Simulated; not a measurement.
# Si(111) with SiCl3 on 25 % of the top atoms and H on the rest: bands and core levels

What would XPS and angle-resolved spectra of Si(111) with SiCl3 on 25 % of the top atoms and H on the rest look like?

Method: DFT, PBE, plane-wave PAW, default files, scalar-relativistic.

### 1. Starting point

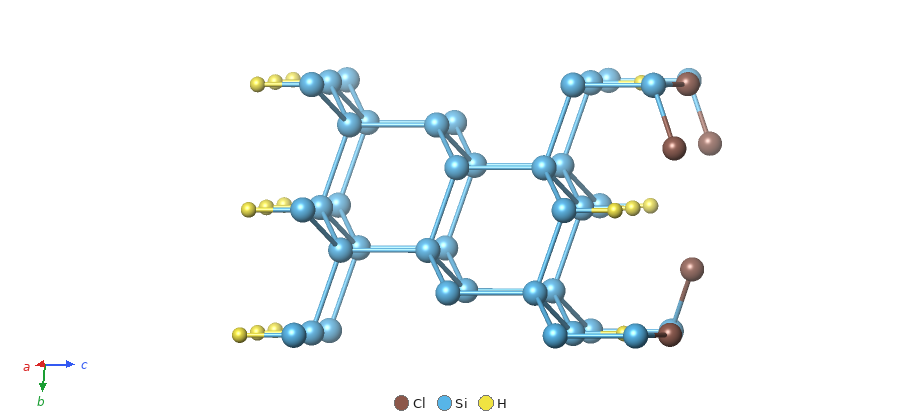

Start, viewed from the side, with the c axis across the page; chlorine brown, silicon blue, hydrogen yellow. Some periodic images of atoms are drawn too.

The cell holds 35 atoms: 3 Cl, 25 Si and 7 H. Its edges and angles: a = 7.679 Å, b = 7.679 Å, c = 25.368 Å, α = 90.0°, β = 90.0°, γ = 60.0°. It derives from Si. How the cell was made: terminated face; group: SiCl3; share of top atoms: 0.25; rest: H; oxygen in back bonds: 0; lower face: H. Regions: ad, 7 atoms (1 Si, 3 Cl and 3 H); L1, 4 atoms (4 Si); L2, 4 atoms (4 Si); L3, 4 atoms (4 Si); mid, 4 atoms (4 Si); rest, 12 atoms (8 Si and 4 H). Vacuum lies along c.

### 2. Relaxation

The cut or typed positions aren't at rest, and spectra shift with geometry, so the relaxation comes first. 12 atoms are held to stand for the bulk. A dipole correction cancels the field between unlike faces.

Contents of input.yaml:

```yaml
crystal:
  lattice:
    - [7.6791796437, 0.0, 0.0]
    - [3.8395898218, 6.6503646517, 0.0]
    - [0.0, 0.0, 25.3684769138]
  atoms:
    - { symbol: Cl, position: [5.7425e-05, 0.251710412, 0.724066998] }
    - { symbol: Cl, position: [0.748232874, 5.6001e-05, 0.724066998] }
    - { symbol: Cl, position: [0.251711836, 0.748233586, 0.724066998] }
    - { symbol: Si, position: [0.0, 0.0, 0.697076808] }
    - { symbol: H, position: [0.5, 0.0, 0.665541608] }
    - { symbol: H, position: [0.0, 0.5, 0.665541608] }
    - { symbol: H, position: [0.5, 0.5, 0.665541608] }
    - { symbol: Si, position: [0.0, 0.0, 0.611537577] }
    - { symbol: Si, position: [0.5, 0.0, 0.611537577] }
    - { symbol: Si, position: [0.0, 0.5, 0.611537577] }
    - { symbol: Si, position: [0.5, 0.5, 0.611537577] }
    - { symbol: Si, position: [0.833333333, 0.333333333, 0.580642818] }
    - { symbol: Si, position: [0.333333333, 0.333333333, 0.580642818] }
    - { symbol: Si, position: [0.833333333, 0.833333333, 0.580642818] }
    - { symbol: Si, position: [0.333333333, 0.833333333, 0.580642818] }
    - { symbol: Si, position: [0.833333333, 0.333333333, 0.48795854] }
    - { symbol: Si, position: [0.333333333, 0.333333333, 0.48795854] }
    - { symbol: Si, position: [0.833333333, 0.833333333, 0.48795854] }
    - { symbol: Si, position: [0.333333333, 0.833333333, 0.48795854] }
    - { symbol: Si, position: [0.166666667, 0.166666667, 0.45706378] }
    - { symbol: Si, position: [0.666666667, 0.166666667, 0.45706378] }
    - { symbol: Si, position: [0.166666667, 0.666666667, 0.45706378] }
    - { symbol: Si, position: [0.666666667, 0.666666667, 0.45706378] }
    - { symbol: Si, position: [0.166666667, 0.166666667, 0.364379502] }
    - { symbol: Si, position: [0.666666667, 0.166666667, 0.364379502] }
    - { symbol: Si, position: [0.166666667, 0.666666667, 0.364379502] }
    - { symbol: Si, position: [0.666666667, 0.666666667, 0.364379502] }
    - { symbol: Si, position: [0.0, 0.0, 0.333484743] }
    - { symbol: Si, position: [0.5, 0.0, 0.333484743] }
    - { symbol: Si, position: [0.0, 0.5, 0.333484743] }
    - { symbol: Si, position: [0.5, 0.5, 0.333484743] }
    - { symbol: H, position: [0.0, 0.0, 0.275933002] }
    - { symbol: H, position: [0.5, 0.0, 0.275933002] }
    - { symbol: H, position: [0.0, 0.5, 0.275933002] }
    - { symbol: H, position: [0.5, 0.5, 0.275933002] }
kpoints:
  mp_grid: { grid: [3, 3, 1] }
scf:
  occupations: { method: fermi_dirac, width: 0.02 }
  n_extra_bands: 25
hamiltonian:
  xc: pbe
  pseudopotentials: { kind: paw }
output:
  forces: true
  write_potential: true
  volumetric_format: []
efield:
  axis: 3
  dipole_correction: true
relax:
  f_tol: 0.03
  max_steps: 70
  constraints: [{ sites: [23, 24, 25, 26, 27, 28, 29, 30, 31, 32, 33, 34] }]
```

Started as:

```bash
$ dft run input.yaml --threads 4 --pin off --max-ram 11264MiB --backend cpu --events-out ev --progress --plain --runs-dir out
```

Numbers of over 12 decimals in the logs are rounded to 6 here.

Log:

```text
Warning: the atoms were moved onto the symmetric positions of the space group found under crystal.symmetry.tolerance 1.0e-5 (fractional; no operation is sought that the atoms, as they stand in a round, miss by more than twice it, and no atom is moved by as much as it), and the run uses the moved positions. Before a round's move an operation carried an atom to 1.81e-5 Å from where it should land, the largest such dist [...]
scf.n_extra_bands = 25 over 64 filled bands (N_el = 128.0): the run solves 89 bands
Engine: dft, aarch64-unknown-linux-gnu
Pseudopotentials: kind: paw
Pseudopotential: Cl, paw, valence charge 7, recommended cutoff 420 eV (normal), Cl.paw
Pseudopotential: Si, paw, valence charge 4, recommended cutoff 420 eV (normal), Si.paw
Pseudopotential: H, paw, valence charge 1, recommended cutoff 420 eV (normal), H.paw
Functional definition: PBE
  parameter kappa = 0.804
  parameter beta = 0.066725
  exchange = pbe_x(kappa = kappa, mu = beta*pi^2/3)
  correlation = pbe_c(beta = beta)
Crystal: 35 atoms, lattice volume = 1295.551 Å³
Basis set: ecut = 420 eV, 25279 PW (Γ), exchange–correlation on 108×108×360 points (8 copies of the dense FFT grid, shifted against one another)
Bands: 89, of which v1, the nominal top of the filled ones, is band 64 counted from 1 (63 counted from 0)
Symmetry: 3 space group operations
Space group: P3 (ITA 143), of the structure as read, at distance tolerance 1.1e-4 Å
k-points: 3 of 9 (time reversal used)
Non-local potential: Cl, projectors of the file, l = 0: 2, l = 1: 2, l = 2: 2
Non-local potential: Si, projectors of the file, l = 0: 2, l = 1: 2, l = 2: 2
Non-local potential: H, projectors of the file, l = 0: 2, l = 1: 1
PAW form: soft (Blöchl's): semilocal exchange-correlation on the pseudo side does not see the compensation charge
PAW one-centre angular grid: Cl, 110 points (default); XC on 64 Gauss nodes
PAW one-centre angular grid: Si, 110 points (default); XC on 64 Gauss nodes
PAW one-centre angular grid: H, 110 points (default); XC on 64 Gauss nodes
Initial density: superposition of atomic densities (neutral atoms: chi_scale 0, normalization atom), corrected by the library's trained network
Initial wavefunctions: pseudopotential atomic-orbital guess
Functional: x = pbe(κ = 0.804, μ = 0.219515), c = pbe(β = 0.066725)
SCF iter   1: F=—  HF=-19247.495320 eV  |F-HF|=—  |Δ(HF+E_count)|=         —  Δρ=1.94e-3  dr2=5.28e-1  ethr=1.77e-3  p=-0.147 e·Å  D=-2.06e-2 V/Å  ΔV_dip=0.52 eV  dr2_dipole=1.05e-2  V_vac-E_F(+/−)=4.25/3.73 eV  ⟨swp⟩=9.0  Hψ=1535  notcnv=0  defer=11
efield: sawtooth ramp at fractional position 0.9500 (placed from the atoms, in the widest stretch of the axis that holds none; the zero of the levels goes with the place), width 0.1000; the density the first Hamiltonian is built on has a dipole p = -0.147 e·Å; the dipole correction subtracts the counter field D = -2.06e-2 V/Å, which shifts the + side's vacuum level by +0.52 eV against the − side's; the planar-averaged density in the ramp window peaks in size at 8.2e-6 e/Å³
preconditioner: auto → Resta (q_TF=auto, 1.855 Å⁻¹)  ε∞=3.0  [insulator: Δε(μ)=1.135 eV  Ē_g=7.959 eV  σ=0.020 eV  W_gap=1.00  n_scr=134 (ndim 8)  ℏωp=11.4 eV  f_vac=0.477  D(μ)=0.00/eV (n_scr^D=0)  ε∞_Penn≈3.0  vacuum switching on, ρ_ref=4.6e-3 e/Å³]
SCF iter   2: F=—  HF=-19247.420492 eV  |F-HF|=—  |Δ(HF+E_count)|=   7.48e-2  Δρ=8.28e-4  dr2=3.22e-2  ethr=4.13e-4  p=-0.082 e·Å  D=-1.14e-2 V/Å  ΔV_dip=0.29 eV  dr2_dipole=6.60e-3  V_vac-E_F(+/−)=4.49/4.20 eV  ⟨swp⟩=3.7  Hψ=375  notcnv=0  defer=55
SCF iter   3: F=—  HF=-19247.417621 eV  |F-HF|=—  |Δ(HF+E_count)|=   2.87e-3  Δρ=3.99e-4  dr2=4.58e-3  ethr=2.52e-5  p=-0.122 e·Å  D=-1.71e-2 V/Å  ΔV_dip=0.43 eV  dr2_dipole=5.64e-4  V_vac-E_F(+/−)=4.54/4.10 eV  ⟨swp⟩=3.0  Hψ=332  notcnv=0  defer=55
SCF iter   4: F=—  HF=-19247.418408 eV  |F-HF|=—  |Δ(HF+E_count)|=   7.87e-4  Δρ=2.11e-4  dr2=1.81e-3  ethr=3.58e-6  p=-0.105 e·Å  D=-1.47e-2 V/Å  ΔV_dip=0.37 eV  dr2_dipole=4.00e-4  V_vac-E_F(+/−)=4.52/4.15 eV  ⟨swp⟩=2.0  Hψ=391  notcnv=0  defer=55
SCF iter   5: F=—  HF=-19247.418604 eV  |F-HF|=—  |Δ(HF+E_count)|=   1.96e-4  Δρ=5.30e-5  dr2=5.14e-5  ethr=1.42e-6  p=-0.113 e·Å  D=-1.57e-2 V/Å  ΔV_dip=0.40 eV  dr2_dipole=1.78e-6  V_vac-E_F(+/−)=4.56/4.16 eV  ⟨swp⟩=2.3  Hψ=394  notcnv=0  defer=55
SCF iter   6: F=-19247.418635 eV  HF=-19247.418633 eV  |F-HF|=2.52e-6  |Δ(HF+E_count)|=   2.90e-5  Δρ=1.64e-5  dr2=5.50e-6  ethr=1.76e-8  p=-0.112 e·Å  D=-1.56e-2 V/Å  ΔV_dip=0.40 eV  dr2_dipole=1.29e-8  V_vac-E_F(+/−)=4.56/4.17 eV  ⟨swp⟩=12.0  Hψ=2527  notcnv=0
SCF 1 converged in 6 iterations: F = -19247.418635 eV  dr2 = 5.50e-6
  greatest PAW one-centre occupation: 0.912 electrons in one spin orbital (limit 2), on the Cl atom at site 2 (counted from 0), in its partial waves of l = 0
relax step   1: F+E_penalty+E_count = -19247.41863545 eV  Δ(F+E_penalty+E_count) = +0.000e0 eV  max|allowed force component| = 2.889e0 eV/Å  Δτ_max = 0.0000 Å  (6 SCF iters, dr2 threshold 2.25e-5 eV, accepted)
Initial density: handed on by an earlier stage of this run
Initial wavefunctions: those handed on with the density
iter 1 solved again at ethr=2.13e-4 eV; its pass at ethr=3.10e-3 eV (dr2=2.73e-1 eV) is discarded
SCF iter   1: F=—  HF=-19248.273069 eV  |F-HF|=—  |Δ(HF+E_count)|=         —  Δρ=4.83e-3  dr2=2.74e-1  ethr=2.13e-4  p=-0.112 e·Å  D=-1.56e-2 V/Å  ΔV_dip=0.40 eV  dr2_dipole=1.48e-3  V_vac-E_F(+/−)=4.59/4.19 eV  ⟨swp⟩=3.3  Hψ=984  notcnv=0  defer=46
efield: sawtooth ramp at fractional position 0.9500 (handed on by an earlier solve), width 0.1000; the density the first Hamiltonian is built on has a dipole p = -0.112 e·Å; the dipole correction subtracts the counter field D = -1.56e-2 V/Å, which shifts the + side's vacuum level by +0.40 eV against the − side's; the planar-averaged density in the ramp window peaks in size at 2.4e-6 e/Å³
preconditioner: auto → Resta (q_TF=auto, 1.855 Å⁻¹)  ε∞=3.1  [insulator: Δε(μ)=1.087 eV  Ē_g=7.927 eV  σ=0.020 eV  W_gap=1.00  n_scr=134 (ndim 8)  ℏωp=11.4 eV  f_vac=0.471  D(μ)=0.00/eV (n_scr^D=0)  ε∞_Penn≈3.1  vacuum switching on, ρ_ref=4.6e-3 e/Å³]
SCF iter   2: F=—  HF=-19248.212126 eV  |F-HF|=—  |Δ(HF+E_count)|=   6.09e-2  Δρ=2.32e-3  dr2=4.98e-2  ethr=2.13e-4  p=-0.146 e·Å  D=-2.04e-2 V/Å  ΔV_dip=0.52 eV  dr2_dipole=4.96e-3  V_vac-E_F(+/−)=4.73/4.22 eV  ⟨swp⟩=2.7  Hψ=372  notcnv=0  defer=46
[...]
SCF iter   3: F=—  HF=-19248.492074 eV  |F-HF|=—  |Δ(HF+E_count)|=   1.82e-7  Δρ=1.94e-6  dr2=2.02e-7  ethr=2.69e-10  p=-0.201 e·Å  D=-2.81e-2 V/Å  ΔV_dip=0.71 eV  dr2_dipole=7.44e-8  V_vac-E_F(+/−)=4.84/4.13 eV  ⟨swp⟩=2.0  Hψ=330  notcnv=0  defer=55
SCF iter   4: F=-19248.492074 eV  HF=-19248.492074 eV  |F-HF|=3.80e-8  |Δ(HF+E_count)|=   7.16e-9  Δρ=6.71e-7  dr2=3.52e-8  ethr=7.81e-11  p=-0.202 e·Å  D=-2.81e-2 V/Å  ΔV_dip=0.71 eV  dr2_dipole=1.00e-8  V_vac-E_F(+/−)=4.84/4.13 eV  ⟨swp⟩=8.0  Hψ=1724  notcnv=0
SCF 17 converged in 4 iterations: F = -19248.492074 eV  dr2 = 3.52e-8
relax step  17: F+E_penalty+E_count = -19248.49207361 eV  Δ(F+E_penalty+E_count) = -1.366e-7 eV  max|allowed force component| = 5.085e-3 eV/Å  Δτ_max = 0.0000 Å  (4 SCF iters, accepted)
NSCF: frozen V_eff on 3 k-points
the band table was solved once a step of the walk had ended and its energy, with any forces and stress, was formed, with the checks that follow a solve (1764 applications of the Hamiltonian). They found nothing against the state; the energy, forces and stress were not computed again (output.eigenvalues in the input reference)
WARN: The output density's exchange-correlation potential varies sharply where the density is thin. Do not read a vacuum level from v_tot or v_xc, or from such a field of the output density. On a cell that repeats whose density bears no net charge and no dipole along the vacuum's axis use v_es (v_loc + v_h of the components); under efield.dipole_correction with no amplitude use v_es + v_field, which holds any externa [...]
SCF converged after 4 iterations
Free energy (F): -19248.492074 eV
Harris-Foulkes:  -19248.492074 eV  (|F-HF|=3.80e-8)
Internal energy: -19248.492074 eV  (E = F + TS)
E sigma→0 (E₀):  -19248.492074 eV
Fermi energy:    0.428839 eV
Dipole field:    D = -0.028095 V/Å  (p = -0.201150 e·Å, saw-weighted, corrected)
Work function:   Φ+ = 4.8402 eV   Φ− = 4.1275 eV
Levels:          The Fermi level and band energies are counted from a zero that moves with the ramp; work functions are not
--- Per-component energies (eV) ---
  E_band       = -701.630673
  E_kinetic    = 1587.610276
  E_local      = -32123.803133  (includes V_loc(G=0)·N_el)
  E_nonlocal   = 745.352006
  E_hartree    = 15378.406673
  E_xc         = -1761.212044
  E_vxc        = -1611.700411  (∫ρ·V_xc dr)
  E_paw        = -14802.189327  (= ΣΔE_a)
  E_vpaw       = -57.987302  (= ΣTr[D̂ρ^β])
  E_aug_tail   = -0.008309  (compensation charges beyond the density's cutoff)
  E_efield     = 0.002826  (sawtooth field / dipole correction)
  E_vefield    = 2.071386  (∫n·V_field dr)
  E_ewald      = 11727.348959
  E_smearing   = -0.000000  (= −TS)
  E_closure    = 0.000000  (closes the sum)
  Σ components = -19248.492074   (vs F -19248.492074, Δ=0.00e0)
--- Forces (eV/Å), atoms counted from 1 ---
  atom   1  Cl     0.00214848    -0.00146438    -0.00003107
  atom   2  Cl     0.00019395     0.00259283    -0.00003107
  atom   3  Cl    -0.00234243    -0.00112844    -0.00003107
  atom   4  Si     0.00000000     0.00000000    -0.00004959
  atom   5  H      0.00027830     0.00089726     0.00107300
  atom   6  H      0.00063790    -0.00068965     0.00107300
  atom   7  H     -0.00091620    -0.00020761     0.00107300
  atom   8  Si    -0.00000000    -0.00000000    -0.00200853
  atom   9  Si     0.00029650    -0.00111494    -0.00142220
  atom  10  Si    -0.00111381     0.00030069    -0.00142220
  atom  11  Si     0.00081731     0.00081425    -0.00142220
  atom  12  Si     0.00059428    -0.00508475     0.00011164
  atom  13  Si     0.00000000     0.00000000    -0.00397094
  atom  14  Si     0.00410638     0.00305704     0.00011164
  atom  15  Si    -0.00470066     0.00202771     0.00011164
  atom  16  Si    -0.00013903     0.00228221     0.00079868
  atom  17  Si    -0.00000000    -0.00000000     0.00066969
  atom  18  Si    -0.00190693    -0.00126151     0.00079868
  atom  19  Si     0.00204597    -0.00102070     0.00079868
  atom  20  Si     0.00093937     0.00134520     0.00017480
  atom  21  Si    -0.00163466     0.00014092     0.00017480
  atom  22  Si     0.00069529    -0.00148612     0.00017480
  atom  23  Si     0.00000000     0.00000000    -0.00336884
  atom  24  Si     0.00887471     0.00398348    -0.09478748
  atom  25  Si    -0.00788715     0.00569398    -0.09478748
  atom  26  Si    -0.00098756    -0.00967746    -0.09478748
  atom  27  Si    -0.00000000    -0.00000000    -0.00236923
  atom  28  Si     0.00000000     0.00000000     0.85624299
  atom  29  Si    -0.00042859     0.01005461     0.84881667
  atom  30  Si     0.00892184    -0.00465614     0.84881667
  atom  31  Si    -0.00849325    -0.00539847     0.84881667
  atom  32  H     -0.00000000     0.00000000    -0.77616999
  atom  33  H      0.00032575    -0.00543833    -0.77775805
  atom  34  H     -0.00487261     0.00243706    -0.77775805
  atom  35  H      0.00454686     0.00300128    -0.77775805
  max |Σ_I F_I| component: 9.65e-5 eV/Å
--- Band table (eV) ---
  k-point 0: bands = [... 60 lower, -0.5801, -0.5801, -0.1355, -0.1355, 1.0013, 1.0013, 1.0014, 1.5141, ... 21 higher]
  k-point 1: bands = [... 60 lower, -1.2817, -1.1739, -1.0768, -0.5343, 1.1410, 1.7631, 1.8129, 1.8203, ... 21 higher]
  k-point 2: bands = [... 60 lower, -2.0420, -1.2878, -1.2601, -1.2245, 2.2148, 2.2557, 2.2574, 2.4410, ... 21 higher]
--- Relaxed structure (17 steps of the walk, 16 accepted, 0 SCFs on fresh bases) ---
  F+E_penalty+E_count = -19248.49207361 eV   max|allowed force component| = 5.085e-3 eV/Å
  atoms:
    - { symbol: Cl, position: [0.140738, 0.146080, 0.739185] }
    - { symbol: Cl, position: [0.713183, 0.140738, 0.739185] }
    - { symbol: Cl, position: [0.146080, 0.713183, 0.739185] }
    - { symbol: Si, position: [3.40392968070486e-17, -1.6998294600319667e-17, 0.708220] }
    - { symbol: H, position: [0.503382, -0.00779262, 0.671059] }
    - { symbol: H, position: [-0.00779262, 0.504410, 0.671059] }
    - { symbol: H, position: [0.504410, 0.503382, 0.671059] }
    - { symbol: Si, position: [2.995325656621418e-17, -1.4955274479889153e-17, 0.614325] }
    - { symbol: Si, position: [0.500313, -0.000979687, 0.612129] }
    - { symbol: Si, position: [-0.000979687, 0.500666, 0.612129] }
    - { symbol: Si, position: [0.500666, 0.500313, 0.612129] }
    - { symbol: Si, position: [0.833650, 0.332969, 0.582001] }
    - { symbol: Si, position: [0.333333, 0.333333, 0.582502] }
    - { symbol: Si, position: [0.833380, 0.833650, 0.582001] }
    - { symbol: Si, position: [0.332969, 0.833380, 0.582001] }
    - { symbol: Si, position: [0.834170, 0.331851, 0.488868] }
    - { symbol: Si, position: [0.333333, 0.333333, 0.489280] }
    - { symbol: Si, position: [0.833980, 0.834170, 0.488868] }
    - { symbol: Si, position: [0.331851, 0.833980, 0.488868] }
    - { symbol: Si, position: [0.167001, 0.166839, 0.457331] }
    - { symbol: Si, position: [0.666160, 0.167001, 0.457331] }
    - { symbol: Si, position: [0.166839, 0.666160, 0.457331] }
    - { symbol: Si, position: [0.666667, 0.666667, 0.457869] }
    - { symbol: Si, position: [0.166667, 0.166667, 0.364380] }
    - { symbol: Si, position: [0.666667, 0.166667, 0.364380] }
    - { symbol: Si, position: [0.166667, 0.666667, 0.364380] }
    - { symbol: Si, position: [0.666667, 0.666667, 0.364380] }
    - { symbol: Si, position: [2.8590008947792806e-17, -1.4273650670674027e-17, 0.333484743] }
    - { symbol: Si, position: [0.500000, -1.4273650670674027e-17, 0.333484743] }
    - { symbol: Si, position: [0.0, 0.500000, 0.333484743] }
    - { symbol: Si, position: [0.500000, 0.500000, 0.333484743] }
    - { symbol: H, position: [2.8590008947792806e-17, -1.4273650670674027e-17, 0.275933] }
    - { symbol: H, position: [0.500000, -1.4273650670674027e-17, 0.275933] }
    - { symbol: H, position: [0.0, 0.500000, 0.275933] }
    - { symbol: H, position: [0.500000, 0.500000, 0.275933] }
```

Run time: 2 min. Hardware: 4 threads of Arm Neoverse V2, shared host; peak memory 2 GiB; 7.5 min of CPU time.

Step by step:

```tsv
step	energy less that of the first step (eV)	largest force component (eV/Å)
1	0.0000	2.8890
2	-0.7824	1.0333
3	-0.9730	0.5323
4	-0.9677	0.8412
5	-0.9968	0.0326
6	-0.9976	0.0138
7	-0.9980	0.0273
8	-1.0013	0.0756
9	-1.0047	0.3063
10	-1.0140	0.4073
11	-1.0499	0.0566
12	-1.0499	0.0568
13	-1.0649	0.0384
14	-1.0671	0.2284
15	-1.0719	0.1621
16	-1.0734	0.0051
17	-1.0734	0.0051
```

Relaxation step 4 was tried and not accepted.

The run keeps the 3 symmetry operations that it works with, so distortions that break them were not tested.

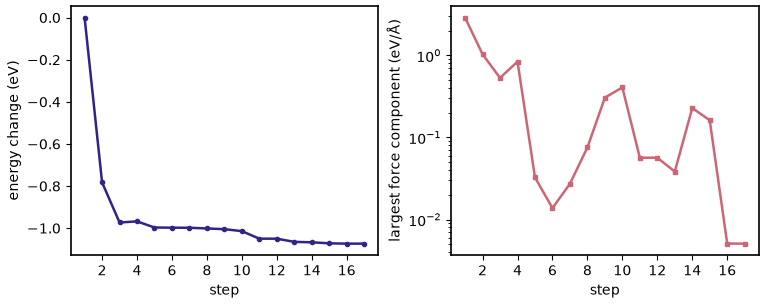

Energy and largest force along the relaxation.

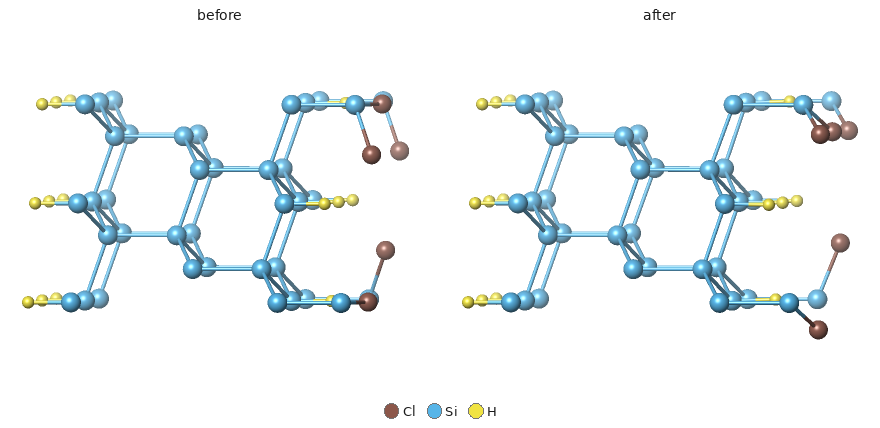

Before and after, at one scale.

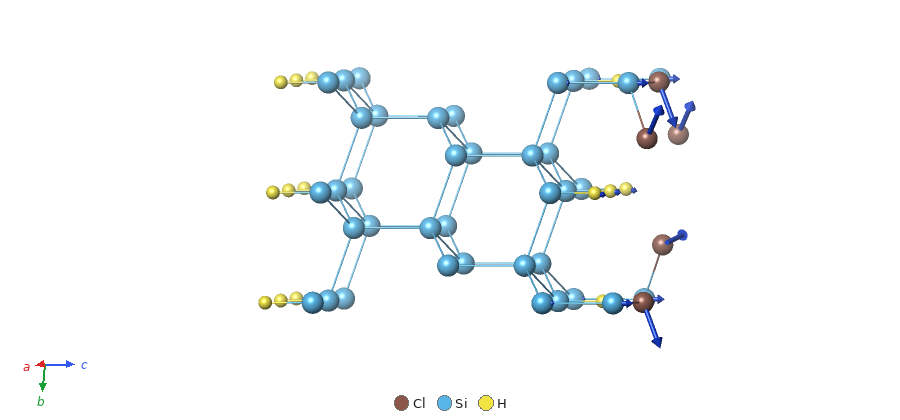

Displacements in the relaxation, exaggerated; the longest in the cell stands for 1.05 Å. Some periodic images of atoms are drawn too.

The atoms that moved most (Å):

```tsv
atom	dx	dy	dz	length
Cl3	-0.946	-0.233	0.384	1.047
Cl2	0.271	0.936	0.384	1.047
Cl1	0.675	-0.702	0.384	1.047
Si4	0.000	0.000	0.283	0.283
H7	0.047	0.022	0.140	0.149
H5	-0.004	-0.052	0.140	0.149
H6	-0.043	0.029	0.140	0.149
Si8	0.000	0.000	0.071	0.071
```

This step gave:

```yaml
free_energy: -19248.4921 eV
fermi_energy: 0.4288 eV
symmetry_operations: 3
gap_on_the_k_mesh: 1.137 eV
ionisation_potential_upper_face: 5.405 eV
upper_vacuum_level_less_the_lowest_empty_level_kohn_sham_affinity: 4.268 eV
ionisation_potential_lower_face: 4.691 eV
```

The relaxation ends 31 meV an atom lower, with a largest force component of 0.0051 eV/Å on the free atoms.

(Part 1 of 3 ends here.)

[Logs are printed without paths, hosts, clocks, repeated set-up lines and the standing remarks that a program may print on its own settings, such as how far it seeks lower states.]

[Hosts, paths, dates, database ids (printed as entryN), source tags and the programs' standing remarks are cut or masked in the printed files.]

[Maps of the electrostatic potential energy from the program leave out the sawtooth potential of an applied field or a dipole correction, so their vacuum need not be flat; work functions include it.]
